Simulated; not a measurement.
# MgCl2 (R-3m): how far a G0W0 gap depends on its settings

How well converged is a G0W0 gap of MgCl2 in the CdCl2 structure?

Program: the unnamed code. G0W0, plane waves. No spin polarisation and no zero-point or thermal motion.

4 further runs of the same task are left out: 1 for a known fault of the program, 3 that didn't finish.

**1. Starting point**

The cell was relaxed beforehand with r2SCAN+rVV10.

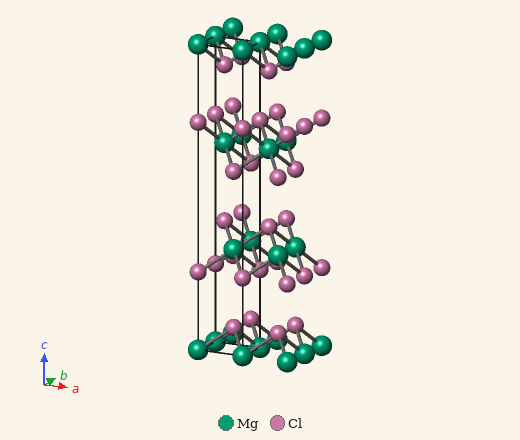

The structure, slightly off an axis: magnesium teal, chlorine pink. 2×2×1 conventional cells are drawn.

Structure file:

```
CELL_PARAMETERS angstrom
1.81191 1.04611 5.83818
-1.81191 1.04611 5.83818
0.00000 -2.09222 5.83818
ATOMIC_POSITIONS crystal
Mg 0.00000 0.00000 0.00000
Cl 0.25526 0.25526 0.25526
Cl 0.74474 0.74474 0.74474
```

**2. From HSE06, 2 empty bands, 80 eV**

input.yaml

```yaml
crystal:
  lattice:
    - [1.8119118148, 1.046107774, 5.8381802038]
    - [-1.8119118148, 1.046107774, 5.8381802038]
    - [0.0, -2.092215548, 5.8381802038]
  atoms:
    - { symbol: Mg, position: [0.0, 0.0, 0.0] }
    - { symbol: Cl, position: [0.255258877, 0.255258877, 0.255258877] }
    - { symbol: Cl, position: [0.744741123, 0.744741123, 0.744741123] }
kpoints:
  mp_grid: { grid: [4, 4, 4] }
hamiltonian:
  xc: hse06
scf:
  occupations: { method: fixed }
gw:
  n_empty_bands: 2
  ecut_chi: 80
  qp_bands: [v1, c1]
  qp_kpoints: band_edges
  screening: { model: contour_deformation }
```

The run is started by

```
dft run input.yaml --threads 4 --pin off --max-ram 3686MiB --backend cpu --events-out ev --progress --plain --runs-dir out
```

Output:

```text
Warning: RAYON_NUM_THREADS=4 ignored (pool sized by the plan → 4); use --threads N
Engine: dft, x86_64-unknown-linux-gnu
Pseudopotentials: kind: paw
Pseudopotential: Mg, paw, valence charge 10, recommended cutoff 420 eV (normal), Mg.paw
Pseudopotential: Cl, paw, valence charge 7, recommended cutoff 420 eV (normal), Cl.paw
Functional definition: HSE06
  parameter a = 0.25
  parameter omega = 0.11/bohr
  exchange = pbe_x - a*pbe_x_sr(omega) + a*exact_x_sr(omega)
  correlation = pbe_c
davidson cushion auto → on  (no smearing: the cushion is to keep the highest requested band from converging to the state above it; pin scf.eigensolver.cushion to override)
Crystal: 3 atoms, lattice volume = 66.396 Å³
Basis set: ecut = 420 eV, 1285 PW (Γ)
Bands: 16, of which v1, the nominal top of the filled ones, is band 12 counted from 1 (11 counted from 0)
Symmetry: 12 space group operations
Space group: R-3m (ITA 166), of the structure as read, at distance tolerance 4.0e-5 Å
k-points: 13 of 64
Non-local potential: Mg, projectors of the file, l = 0: 3, l = 1: 2, l = 2: 1
Non-local potential: Cl, projectors of the file, l = 0: 2, l = 1: 2, l = 2: 2
PAW form: soft (Blöchl's): semilocal exchange-correlation on the pseudo side does not see the compensation charge
PAW frozen core: Mg, regenerated for the run's functional, and the local potential with it (the file was generated under x = pbe(κ = 0.804, μ = 0.2195149727645171), c = pbe(β = 0.06672455060314922))
PAW frozen core: Cl, regenerated for the run's functional, and the local potential with it (the file was generated under x = pbe(κ = 0.804, μ = 0.2195149727645171), c = pbe(β = 0.06672455060314922))
PAW one-centre angular grid: Mg, 110 points (default); XC on 96 Gauss nodes
PAW one-centre angular grid: Cl, 110 points (default); XC on 64 Gauss nodes
Initial density: superposition of atomic densities (neutral atoms: chi_scale 0, normalization atom), corrected by the library's trained network
Initial wavefunctions: pseudopotential atomic-orbital guess
Functional: x = pbe(κ = 0.804, μ = 0.2195149727645171), c = pbe(β = 0.06672455060314922), warm-up for x = pbe(κ = 0.804, μ = 0.2195149727645171) + 0.25 (exact − pbe) at short range (hse, ω = 0.20786987370883472 Å⁻¹), c = pbe(β = 0.06672455060314922); HSE06 as pw.x's `hse` composes it (authors' and Libxc's form: `xc: wpbeh`)
SCF iter   1: F=—  HF=-4088.357122 eV  |F-HF|=—  |Δ(HF+E_count)|=         —  Δρ=7.65e-4  dr2=3.91e-4  ethr=1.77e-3  ⟨swp⟩=2.0  Hψ=1529  notcnv=0
preconditioner: auto → none  [insulator: Δε(μ)=5.557 eV  Ē_g=13.110 eV  n_scr=16 (ndim 8)  ℏωp=18.2 eV  f_vac=0.068]
iter 2 solved again at ethr=6.99e-8 eV; its pass at ethr=1.63e-6 eV (dr2=1.68e-5 eV) is discarded
SCF iter   2: F=-4088.356754 eV  HF=-4088.356746 eV  |F-HF|=7.83e-6  |Δ(HF+E_count)|=   3.76e-4  Δρ=2.41e-4  dr2=1.71e-5  ethr=6.99e-8  ⟨swp⟩=2.8  Hψ=1168  notcnv=0  defer=3
SCF 1 stopped early in 2 iterations: F = -4088.356754 eV  dr2 = 1.71e-5
Initial density: handed on by an earlier stage of this run
Initial wavefunctions: those handed on with the density
Functional: x = pbe(κ = 0.804, μ = 0.2195149727645171) + 0.25 (exact − pbe) at short range (hse, ω = 0.20786987370883472 Å⁻¹), c = pbe(β = 0.06672455060314922); HSE06 as pw.x's `hse` composes it (authors' and Libxc's form: `xc: wpbeh`)
Exchange kernel: α = 0.2500, screened, ω = 0.2079 Å⁻¹, Wigner–Seitz truncation, v(0) = 1025.4482 eV·Å³, q-mesh 4×4×4, nearest image of the exchange supercell L = 14.50 Å, pair-density grid 24×24×24, without the augmentation charges, whose exchange is taken in its separable form by FFT convolution over the k-point mesh (sized by the pseudopotential files, 24×24×40 at the most), smooth part of the exact exchange by density-matrix convolution
Frozen-core exchange: fock
SCF iter   1: F=—  HF=-4090.214252 eV  |F-HF|=—  |Δ(HF+E_count)|=         —  Δρ=3.71e-3  dr2=5.06e-3  ethr=7.11e-7  ⟨swp⟩=7.8  Hψ=1118  notcnv=0
preconditioner: auto → none  [insulator: Δε(μ)=6.936 eV  Ē_g=14.979 eV  n_scr=16 (ndim 8)  ℏωp=18.2 eV  f_vac=0.068]
SCF iter   2: F=—  HF=-4090.212221 eV  |F-HF|=—  |Δ(HF+E_count)|=   2.03e-3  Δρ=1.54e-3  dr2=1.26e-3  ethr=7.11e-7  ⟨swp⟩=4.0  Hψ=739  notcnv=0
SCF iter   3: F=—  HF=-4090.212026 eV  |F-HF|=—  |Δ(HF+E_count)|=   1.95e-4  Δρ=3.22e-4  dr2=4.05e-4  ethr=7.11e-7  ⟨swp⟩=3.1  Hψ=677  notcnv=0
SCF iter   4: F=—  HF=-4090.215054 eV  |F-HF|=—  |Δ(HF+E_count)|=   3.03e-3  Δρ=3.41e-4  dr2=5.46e-5  ethr=5.57e-7  ⟨swp⟩=4.0  Hψ=753  notcnv=0
SCF iter   5: F=—  HF=-4090.215042 eV  |F-HF|=—  |Δ(HF+E_count)|=   1.19e-5  Δρ=5.54e-5  dr2=3.74e-6  ethr=2.12e-7  ⟨swp⟩=3.0  Hψ=525  notcnv=0
SCF iter   6: F=-4090.215075 eV  HF=-4090.215076 eV  |F-HF|=1.78e-6  |Δ(HF+E_count)|=   3.42e-5  Δρ=5.19e-5  dr2=2.56e-6  ethr=3.67e-9  ⟨swp⟩=4.5  Hψ=827  notcnv=0
SCF 2 stopped early in 6 iterations: F = -4090.215075 eV  dr2 = 2.56e-6
hybrid outer 1: dexx = +3.195e-3 eV, tail = 2.93e-5 eV
Exchange kernel: α = 0.2500, screened, ω = 0.2079 Å⁻¹, Wigner–Seitz truncation, v(0) = 1025.4482 eV·Å³, q-mesh 4×4×4, nearest image of the exchange supercell L = 14.50 Å, pair-density grid 24×24×24, without the augmentation charges, whose exchange is taken in its separable form by FFT convolution over the k-point mesh (sized by the pseudopotential files, 24×24×40 at the most), smooth part of the exact exchange by density-matrix convolution
Frozen-core exchange: fock
SCF iter   1: F=—  HF=-4090.215024 eV  |F-HF|=—  |Δ(HF+E_count)|=         —  Δρ=2.49e-5  dr2=3.36e-7  ethr=6.11e-7  ⟨swp⟩=2.2  Hψ=471  notcnv=0
preconditioner: auto → none  [insulator: Δε(μ)=6.970 eV  Ē_g=14.990 eV  n_scr=16 (ndim 8)  ℏωp=18.2 eV  f_vac=0.073]
iter 2 solved again at ethr=9.45e-11 eV; its pass at ethr=1.31e-9 eV (dr2=2.27e-8 eV) is discarded
SCF iter   2: F=-4090.215024 eV  HF=-4090.215024 eV  |F-HF|=5.86e-10  |Δ(HF+E_count)|=   2.75e-8  Δρ=9.58e-6  dr2=4.26e-8  ethr=9.45e-11  ⟨swp⟩=2.0  Hψ=1166  notcnv=0
SCF 3 converged in 2 iterations: F = -4090.215024 eV  dr2 = 4.26e-8
hybrid outer 2: dexx = +1.619e-7 eV, tail = 9.78e-8 eV, Δε = 1.60e-3 eV (about 1.70e-4 eV left of the loop's levels)
the search or the solves at the SCF's close seem to have found levels that the self-consistency loop had missed (the run counts 1). By its estimate they hold under 1e-12 electrons; where the run keeps them, the occupations were computed again with them
NSCF: frozen V_eff on 13 k-points
Exchange-term sweep: 0 of 13 (spin, k) points
Exchange-term sweep: 1 of 13 (spin, k) points
Exchange-term sweep: 2 of 13 (spin, k) points
Exchange-term sweep: 3 of 13 (spin, k) points
Exchange-term sweep: 4 of 13 (spin, k) points
Exchange-term sweep: 5 of 13 (spin, k) points
Exchange-term sweep: 6 of 13 (spin, k) points
Exchange-term sweep: 7 of 13 (spin, k) points
Exchange-term sweep: 8 of 13 (spin, k) points
Exchange-term sweep: 9 of 13 (spin, k) points
Exchange-term sweep: 10 of 13 (spin, k) points
Exchange-term sweep: 11 of 13 (spin, k) points
Exchange-term sweep: 12 of 13 (spin, k) points
Exchange-term sweep: 13 of 13 (spin, k) points
G₀W₀ screening: q 1/13
G₀W₀ screening: q 2/13 (q-point 5)
G₀W₀ screening: q 3/13 (q-point 2)
G₀W₀ screening: q 4/13
G₀W₀ screening: q 5/13 (q-point 6)
G₀W₀ screening: q 6/13 (q-point 9)
G₀W₀ screening: q 7/13 (q-point 10)
G₀W₀ screening: q 8/13 (q-point 11)
G₀W₀ screening: q 9/13 (q-point 12)
G₀W₀ screening: q 10/13 (q-point 3)
G₀W₀ screening: q 11/13 (q-point 7)
G₀W₀ screening: q 12/13 (q-point 8)
G₀W₀ screening: q 13/13
G₀W₀ self-energy: k 1/8
G₀W₀ self-energy: k 2/8
G₀W₀ self-energy: k 3/8
G₀W₀ self-energy: k 4/8
G₀W₀ self-energy: k 5/8
G₀W₀ self-energy: k 6/8
G₀W₀ self-energy: k 7/8
G₀W₀ self-energy: k 8/8
NSCF: frozen V_eff on 1 k-points
NSCF: frozen V_eff on 1 k-points
NSCF: frozen V_eff on 1 k-points
hybrid SCF converged: 2 outer / 8 inner (+2 warm-up), last move |dexx| = 1.62e-7 eV, tail = 9.78e-8 eV
Stability not checked: this state was not tested for a lower state beside it, because the functional holds exact exchange (a hybrid, or Hartree-Fock), whose exchange loop this test does not read (fock_operator; see scf.lower_state_search)
Free energy (F): -4090.215024 eV
Frozen-core exchange: fock
Harris-Foulkes:  -4090.215024 eV  (|F-HF|=5.86e-10)
Internal energy: -4090.215024 eV  (E = F + TS)
E sigma→0 (E₀):  -4090.215024 eV
Fermi energy:    1.301465 eV
--- Per-component energies (eV) ---
  E_band       = -461.585853
  E_kinetic    = 400.535990
  E_local      = -2397.251380  (includes V_loc(G=0)·N_el)
  E_nonlocal   = 151.161837
  E_hartree    = 872.558886
  E_xc         = -196.854274
  E_vxc        = -226.326081  (∫ρ·V_xc dr)
  E_exx        = -82.305073  (= α·E_x^exact, valence–valence)
  E_paw        = -1578.287177  (= ΣΔE_a)
  E_vpaw       = 29.781510  (= ΣTr[D̂ρ^β])
  E_aug_tail   = 0.000180  (compensation charges beyond the density's cutoff)
  E_ewald      = -1259.516830
  E_core_change = -0.257181  (= ΣΔE_core)
  E_smearing   = -0.000000  (= −TS)
  E_closure    = -0.000000  (closes the sum)
  Σ components = -4090.215024   (vs F -4090.215024, Δ=0.00e0)
--- Band table (eV; the first three rows and the last of 13) ---
  k-point 0: bands = ["-76.9094", "-41.8127", "-41.8080", "-41.8080", "-13.8766", "-12.9491", "-2.1981", "0.5143", "0.5143", "1.0163", "1.0163", "1.3015", "8.2716", "9.6845"]
  k-point 1: bands = ["-76.9092", "-41.8122", "-41.8116", "-41.8089", "-13.5258", "-12.8449", "-1.7750", "-0.8900", "-0.3333", "0.1863", "0.7354", "1.0015", "9.9737", "10.7818"]
  k-point 2: bands = ["-76.9090", "-41.8153", "-41.8116", "-41.8098", "-13.0060", "-12.8661", "-2.2559", "-1.6925", "-0.2247", "-0.1007", "0.1389", "0.4700", "9.7300", "10.9252"]
  k-point 12: bands = ["-76.9094", "-41.8127", "-41.8080", "-41.8080", "-13.7235", "-13.1471", "-1.3362", "0.0669", "0.5937", "0.5937", "0.9214", "0.9214", "9.4366", "9.8137"]
  guard bands above this table: 2 of the run's 16 bands. The solve was not asked for them (output.publish_guard_bands: true or output.eigenvalues: true publishes all)
--- G₀W₀: contour deformation, 5 samples at zero and on the imaginary axis and 1 off it, 64 q-points, 2 empty bands' worth ---
  eigenvalues of the whole cell's RPA ε∞ on this k-mesh (on a slab, of 1 + 4πα/V) = 1.6248, 1.9080, 1.9080; static W/v taken at q = 0 is 0.527083
  gw.qp_kpoints: band_edges: 8 of 13 stored k-points solved, in 1 pass; an edge of the gap read off the rows below is read off those points alone
    valence top: of the k-points left out ik 8 came nearest to being solved in a further pass, in band 12 (counted from 1, as in the quasiparticle table): it holds the edge there only if its correction is more favourable than any solved in that band by at least 0.581 eV; those differ by 0.072 eV
    conduction bottom: of the k-points left out ik 9 came nearest to being solved in a further pass, in band 13 (counted from 1, as in the quasiparticle table): it holds the edge there only if its correction is more favourable than any solved in that band by at least 1.122 eV; those differ by 0.560 eV
    ik  band        ε_KS         Σx   Σc(E_QP)       V_xc       Z   E_QP_lin       E_QP  E_QP is
     0    12      1.3015   -21.5326     2.0384   -18.3148  0.8836     0.1096     0.1220  root
     0    13      8.2716    -6.5500    -1.3266   -10.6033  0.9160    11.0466    10.9983  root
     1    12      1.0015   -21.2816     2.0708   -17.9789  0.8813    -0.2447    -0.2305  root
     1    13      9.9737    -7.3363    -1.3453   -11.7800  0.9134    13.1443    13.0721  root
     3    12      1.0823   -21.3908     2.0640   -18.1104  0.8820    -0.1479    -0.1342  root
     3    13      9.8549    -6.8744    -1.3189   -11.2631  0.9157    12.9929    12.9248  root
     5    12      0.8457   -21.2339     2.0879   -17.8980  0.8803    -0.4171    -0.4023  root
     5    13     10.6163    -7.3212    -1.3497   -11.9581  0.9132    13.9887    13.9035  root
     6    12      0.8374   -21.2198     2.0882   -17.8798  0.8802    -0.4293    -0.4144  root
     6    13      9.1160    -5.5595    -1.2679    -9.7266  0.9192    12.0700    12.0152  root
     7    12      0.9733   -21.4477     2.0695   -18.1858  0.8823    -0.2321    -0.2191  root
     7    13      8.8112    -6.9644    -1.3236   -11.1371  0.9152    11.7156    11.6602  root
    10    12      0.8289   -21.3049     2.0795   -18.0095  0.8811    -0.4008    -0.3871  root
    10    13     10.0635    -6.6472    -1.3057   -11.1245  0.9167    13.3087    13.2350  root
    12    12      0.9214   -21.4068     2.0748   -18.1284  0.8819    -0.2955    -0.2822  root
    12    13      9.4366    -7.1808    -1.3456   -11.5775  0.9144    12.5555    12.4875  root
```

Run time: 64 s. Hardware: 4 threads of an x86-64 CPU, shared host; peak memory 1 GiB.

The run ends with 10.88 eV on its mesh, which is not to be quoted. So few empty bands can't build the screening or the self-energy.

**3. From PBE, 60 empty bands, 80 eV, plasmon_pole_fit_frequency 5**

Changes to input.yaml since step 2:

```diff
@@ -12,3 +12,3 @@
 hamiltonian:
-  xc: hse06
+  xc: pbe
 scf:
@@ -16,3 +16,3 @@
 gw:
-  n_empty_bands: 2
+  n_empty_bands: 60
   ecut_chi: 80
@@ -20,2 +20,3 @@
   qp_kpoints: band_edges
-  screening: { model: contour_deformation }
+  screening: { model: godby_needs }
+  plasmon_pole_fit_frequency: 5
```

The run is started by

```
dft run input.yaml --threads 4 --pin off --max-ram 3686MiB --backend cpu --events-out ev --progress --plain --runs-dir out
```

Output:

```text
Warning: RAYON_NUM_THREADS=4 ignored (pool sized by the plan → 4); use --threads N
Engine: dft, x86_64-unknown-linux-gnu
Pseudopotentials: kind: paw
Pseudopotential: Mg, paw, valence charge 10, recommended cutoff 420 eV (normal), Mg.paw
Pseudopotential: Cl, paw, valence charge 7, recommended cutoff 420 eV (normal), Cl.paw
Functional definition: PBE
  parameter kappa = 0.804
  parameter beta = 0.06672455060314922
  exchange = pbe_x(kappa = kappa, mu = beta*pi^2/3)
  correlation = pbe_c(beta = beta)
Crystal: 3 atoms, lattice volume = 66.396 Å³
Basis set: ecut = 420 eV, 1285 PW (Γ)
Bands: 16, of which v1, the nominal top of the filled ones, is band 12 counted from 1 (11 counted from 0)
Symmetry: 12 space group operations
Space group: R-3m (ITA 166), of the structure as read, at distance tolerance 4.0e-5 Å
k-points: 13 of 64
Non-local potential: Mg, projectors of the file, l = 0: 3, l = 1: 2, l = 2: 1
Non-local potential: Cl, projectors of the file, l = 0: 2, l = 1: 2, l = 2: 2
PAW form: soft (Blöchl's): semilocal exchange-correlation on the pseudo side does not see the compensation charge
PAW one-centre angular grid: Mg, 110 points (default); XC on 64 Gauss nodes
PAW one-centre angular grid: Cl, 110 points (default); XC on 64 Gauss nodes
Initial density: superposition of atomic densities (neutral atoms: chi_scale 0, normalization atom), corrected by the library's trained network
Initial wavefunctions: pseudopotential atomic-orbital guess
Functional: x = pbe(κ = 0.804, μ = 0.2195149727645171), c = pbe(β = 0.06672455060314922)
SCF iter   1: F=—  HF=-4088.360394 eV  |F-HF|=—  |Δ(HF+E_count)|=         —  Δρ=4.74e-4  dr2=1.26e-4  ethr=1.77e-3  ⟨swp⟩=5.5  Hψ=994  notcnv=0  defer=26
preconditioner: auto → none  [insulator: Δε(μ)=5.565 eV  Ē_g=13.118 eV  n_scr=16 (ndim 8)  ℏωp=18.2 eV  f_vac=0.068  ε∞_Penn≈2.9]
SCF iter   2: F=—  HF=-4088.360096 eV  |F-HF|=—  |Δ(HF+E_count)|=   2.97e-4  Δρ=2.37e-4  dr2=2.26e-5  ethr=5.27e-7  ⟨swp⟩=3.3  Hψ=541  notcnv=0  defer=26
SCF iter   3: F=—  HF=-4088.360094 eV  |F-HF|=—  |Δ(HF+E_count)|=   2.47e-6  Δρ=1.26e-4  dr2=4.60e-6  ethr=9.41e-8  ⟨swp⟩=2.0  Hψ=285  notcnv=0  defer=26
SCF iter   4: F=—  HF=-4088.360105 eV  |F-HF|=—  |Δ(HF+E_count)|=   1.07e-5  Δρ=5.31e-5  dr2=9.56e-7  ethr=1.91e-8  ⟨swp⟩=2.0  Hψ=291  notcnv=0  defer=26
iter 5 did not close the SCF: its close was put off for the readings that it lacked (scf_convergence_deferred on its scf_iter line)
SCF iter   5: F=-4088.360107 eV  HF=-4088.360107 eV  |F-HF|=1.12e-7  |Δ(HF+E_count)|=   2.44e-6  Δρ=1.30e-5  dr2=5.18e-8  ethr=3.98e-9  ⟨swp⟩=2.1  Hψ=301  notcnv=0  defer=26
SCF iter   6: F=-4088.360107 eV  HF=-4088.360107 eV  |F-HF|=3.92e-9  |Δ(HF+E_count)|=   1.32e-7  Δρ=2.47e-6  dr2=1.74e-9  ethr=2.16e-10  ⟨swp⟩=4.8  Hψ=988  notcnv=0
SCF 1 converged in 6 iterations: F = -4088.360107 eV  dr2 = 1.74e-9
NSCF: frozen V_eff on 13 k-points
G₀W₀ screening: q 1/13
G₀W₀ screening: q 2/13 (q-point 5)
G₀W₀ screening: q 3/13 (q-point 2)
G₀W₀ screening: q 4/13
G₀W₀ screening: q 5/13 (q-point 6)
G₀W₀ screening: q 6/13 (q-point 9)
G₀W₀ screening: q 7/13 (q-point 10)
G₀W₀ screening: q 8/13 (q-point 11)
G₀W₀ screening: q 9/13 (q-point 12)
G₀W₀ screening: q 10/13 (q-point 3)
G₀W₀ screening: q 11/13 (q-point 7)
G₀W₀ screening: q 12/13 (q-point 8)
G₀W₀ screening: q 13/13
G₀W₀ self-energy: k 1/8
G₀W₀ self-energy: k 2/8
G₀W₀ self-energy: k 3/8
G₀W₀ self-energy: k 4/8
G₀W₀ self-energy: k 5/8
G₀W₀ self-energy: k 6/8
G₀W₀ self-energy: k 7/8
G₀W₀ self-energy: k 8/8
NSCF: frozen V_eff on 1 k-points
NSCF: frozen V_eff on 1 k-points
NSCF: frozen V_eff on 1 k-points
SCF converged after 6 iterations
Free energy (F): -4088.360107 eV
Harris-Foulkes:  -4088.360107 eV  (|F-HF|=3.92e-9)
Internal energy: -4088.360107 eV  (E = F + TS)
E sigma→0 (E₀):  -4088.360107 eV
Fermi energy:    2.270585 eV
--- Per-component energies (eV) ---
  E_band       = -406.176291
  E_kinetic    = 400.797774
  E_local      = -2398.104795  (includes V_loc(G=0)·N_el)
  E_nonlocal   = 152.124516
  E_hartree    = 872.372012
  E_xc         = -244.665065
  E_vxc        = -283.335199  (∫ρ·V_xc dr)
  E_paw        = -1611.367898  (= ΣΔE_a)
  E_vpaw       = -22.402875  (= ΣTr[D̂ρ^β])
  E_aug_tail   = 0.000180  (compensation charges beyond the density's cutoff)
  E_ewald      = -1259.516830
  E_smearing   = -0.000000  (= −TS)
  E_closure    = 0.000000  (closes the sum)
  Σ components = -4088.360107   (vs F -4088.360107, Δ=0.00e0)
--- Band table (eV; the first three rows and the last of 13) ---
  k-point 0: bands = ["-71.2978", "-38.0554", "-38.0489", "-38.0489", "-11.6288", "-10.7710", "-0.9826", "1.5275", "1.5275", "1.9896", "1.9896", "2.2706", "7.8393", "9.2655", "12.2546", "12.2546"]
  k-point 1: bands = ["-71.2977", "-38.0548", "-38.0521", "-38.0496", "-11.3048", "-10.6758", "-0.6008", "0.2126", "0.7150", "1.2228", "1.7281", "1.9908", "9.4494", "10.3213", "11.5514", "12.0450"]
  k-point 2: bands = ["-71.2975", "-38.0554", "-38.0543", "-38.0504", "-10.8248", "-10.6966", "-1.0637", "-0.5244", "0.8490", "0.9591", "1.1831", "1.4829", "9.2335", "10.4573", "11.3719", "12.3282"]
  k-point 12: bands = ["-71.2978", "-38.0554", "-38.0489", "-38.0489", "-11.4882", "-10.9530", "-0.1966", "1.1001", "1.6001", "1.6001", "1.9015", "1.9015", "8.9314", "9.3889", "12.5186", "12.5186"]
--- G₀W₀: ω_p = 5.0000 eV, 64 q-points, 60 empty bands' worth ---
  eigenvalues of the whole cell's RPA ε∞ on this k-mesh (on a slab, of 1 + 4πα/V) = 2.5358, 2.8387, 2.8387; static W/v taken at q = 0 is 0.354108
  GN-PPA: 205966/743233 pairs with Re ω̃² < 0 across q-mesh
  bands read: the sum over 72 bands ends inside a degenerate multiplet in 1 slot, whose members it reads at an even weight; the widest, k=12: bands 72 to 73 (counted from 1) at 1/2 each
  gw.qp_kpoints: band_edges: 8 of 13 stored k-points solved, in 1 pass; an edge of the gap read off the rows below is read off those points alone
    valence top: of the k-points left out ik 8 came nearest to being solved in a further pass, in band 12 (counted from 1, as in the quasiparticle table): it holds the edge there only if its correction is more favourable than any solved in that band by at least 0.543 eV; those differ by 0.073 eV
    conduction bottom: of the k-points left out ik 9 came nearest to being solved in a further pass, in band 13 (counted from 1, as in the quasiparticle table): it holds the edge there only if its correction is more favourable than any solved in that band by at least 1.088 eV; those differ by 0.569 eV
    ik  band        ε_KS         Σx   Σc(E_QP)       V_xc       Z   E_QP_lin       E_QP  E_QP is
     0    12      2.2706   -21.5355     2.9207   -17.3846  0.7962     1.0279     1.0405  root
     0    13      7.8393    -6.8366    -3.3328   -11.2664  0.8410     8.9441     8.9363  root
     1    12      1.9908   -21.2728     2.9793   -17.0096  0.7950     0.6929     0.7069  root
     1    13      9.4494    -7.7321    -3.5156   -12.6767  0.8305    10.8935    10.8784  root
     3    12      2.0673   -21.3943     2.9672   -17.1593  0.7953     0.7859     0.7995  root
     3    13      9.3454    -7.2717    -3.4867   -12.1574  0.8327    10.7586    10.7445  root
     5    12      1.8456   -21.2374     3.0083   -16.9295  0.7943     0.5317     0.5460  root
     5    13     10.0427    -7.7526    -3.5466   -12.9655  0.8276    11.7298    11.7090  root
     6    12      1.8421   -21.2207     3.0133   -16.9044  0.7941     0.5245     0.5391  root
     6    13      8.6683    -5.8632    -3.2776   -10.4779  0.8415    10.0173    10.0054  root
     7    12      1.9496   -21.4599     2.9477   -17.2574  0.7962     0.6816     0.6948  root
     7    13      8.3559    -7.3194    -3.3832   -11.8957  0.8369     9.5585     9.5490  root
    10    12      1.8159   -21.3148     2.9721   -17.0671  0.7954     0.5266     0.5403  root
    10    13      9.5356    -7.0981    -3.5120   -12.1009  0.8323    11.0428    11.0263  root
    12    12      1.9015   -21.4182     2.9591   -17.1942  0.7960     0.6232     0.6367  root
    12    13      8.9314    -7.5323    -3.5082   -12.3879  0.8327    10.2916    10.2788  root
```

It took 19 s on 4 threads of an x86-64 CPU, shared host; peak memory 0.38 GiB.

On its 4×4×4 mesh the gap goes from 5.57 eV (PBE) to 7.90 eV, a shift of +2.33 eV, with 60 empty bands and a screening cutoff of 80 eV. The renormalisation factors Z of the two edge bands lie between 0.79 and 0.84.

(Continued in part 2 of 2.)
